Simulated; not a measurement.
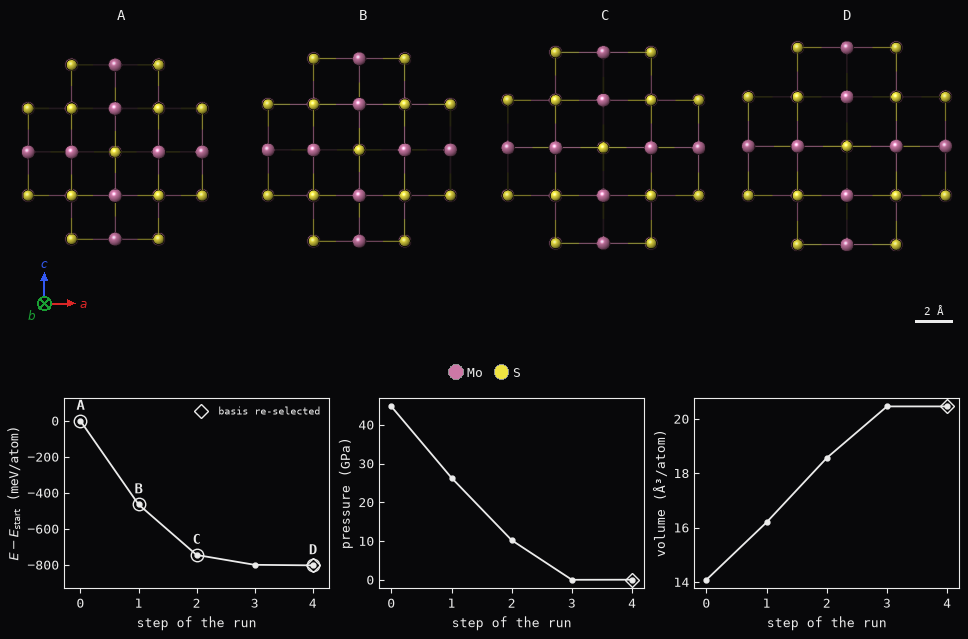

Frames of a relaxation of crystalline MoS (built on the rock salt type) (coarse preliminary run), marked on the history of the run. Style: ball-and-stick. Shown: the conventional cell (4 times the calculation's cell), along the b axis. Lengths and directions refer to the drawn axes.

The calculation used an electronic-structure code, DFT r2SCAN+U, scalar-relativistic, plane waves, PAW.

The input:
```yaml
crystal:
  lattice:
    - [0.0, 2.414875608, 2.414875608]
    - [2.414875608, 0.0, 2.414875608]
    - [2.414875608, 2.414875608, 0.0]
  atoms:
    - { symbol: Mo, position: [0.0, 0.0, 0.0], spin: 2.51 }
    - { symbol: S, position: [0.5, 0.5, 0.5], spin: 0.12 }
basis:
  ecutwfc: 500
kpoints:
  mp_grid: { grid: [8, 8, 8] }
hamiltonian:
  xc: r2scan
  hubbard: { sites: [{ species: Mo, l: d, u_eff: 4.38 }] }
scf:
  occupations: { method: gaussian, width: 0.1 }
output:
  forces: true
  stress: true
  eigenvalues: true
  populations: true
magnetization:
  spin_polarized: true
relax:
  adjacent_minimum: "off"
  f_tol: 0.05
  max_steps: 80
  cell: { stress_tol: 0.5 }
```

Launched with:
```bash
dft run input.yaml --threads 1 --pin off --max-ram 2560MiB --backend cpu --events-out ev --progress --plain --runs-dir out
```

### Describe the path.

After 3 accepted moves (4 points after the start) the energy has fallen by 803 meV per atom. All forces vanish by symmetry, so only the cell relaxes. The pressure goes from 44.74 to 0.04 GPa. The SCF was repeated once at an unchanged geometry on a basis and grid sized afresh for the cell, which shifted the energy by 2.9 meV per atom at most. No atom moves by more than 0.005 Å relative to the cell. The drawn cell changes as follows: a = b = c 4.830 → 5.470 Å (+13.3 %); the volume changes by +45.3 %. Among the contacts that change: Mo1–S2 2.415 → 2.735 Å. The space group stays Fm-3m (No. 225). The program noted that the starting moments weren't kept. Cost: 79 s on 1 thread of Intel(R) Xeon(R) Processor @ 2.50GHz (Skylake/Cascade Lake) (shared host), peak memory 0.52 GiB. Energy changes below include the shifts from bases selected anew. From step 0 to 1: volume +15.0 %, energy −464 meV per atom. From step 1 to 2: volume +14.6 %, energy −281 meV per atom. From step 2 to 4: volume +10.2 %, energy −57.7 meV per atom.
